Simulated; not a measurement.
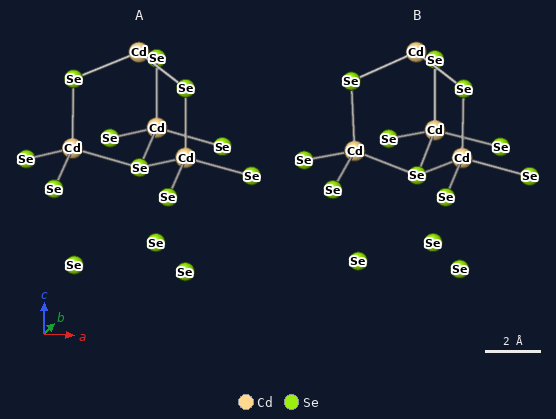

Two geometries of a defect cell of composition Cd$_{47}$Se$_{48}$ (cell charge +1), drawn at one scale. One is the start of a relaxation, the other its converged end. Style: ball-and-stick. Shown: the atoms within 5.0 Å of the atom that moves most (axes of the cell of the calculation (origin shifted)), slightly off an axis.

These are results of DFT, PBEsol, PAW, plane waves, not measurements. Settings: plane-wave cutoff 420 eV; k-point mesh 1 × 1 × 1; mesh shifted by (0.25, 0.25, 0.25); collinear spin; atoms relaxed in a fixed cell; force threshold 0.03 eV/Å; at most 80 steps.

Q: Which geometry has the lower energy?

A: Structure B is the relaxed one. After 4 geometry steps the energy has fallen by 0.646 eV per cell of the calculation. The largest force component goes from 0.54 to 0.017 eV/Å. The atom that moves furthest is a Se atom (0.29 Å along −c). Largest moves by element: Se 0.29 Å, Cd 0.19 Å. The cell doesn't change. Near-neighbour distances that change, for instance: Cd–Se 2.697 → 2.606 Å, Cd–Se 2.597 → 2.662 Å, Cd–Se 2.626 → 2.657 Å, Cd–Se 2.610 → 2.637 Å. Among the angles between lasting bonds that change: Se–Cd–Se 108.5° → 117.4°, Se–Cd–Se 108.5° → 117.2°, Cd–Se–Cd 111.1° → 102.7°. Cost: 18 s on 1 × NVIDIA GB200 with 8 threads of Arm Neoverse-V2, peak memory 3 GiB.

Limits of the set-up: the cell is charged, on a uniform background, and energies carry no finite-size correction.
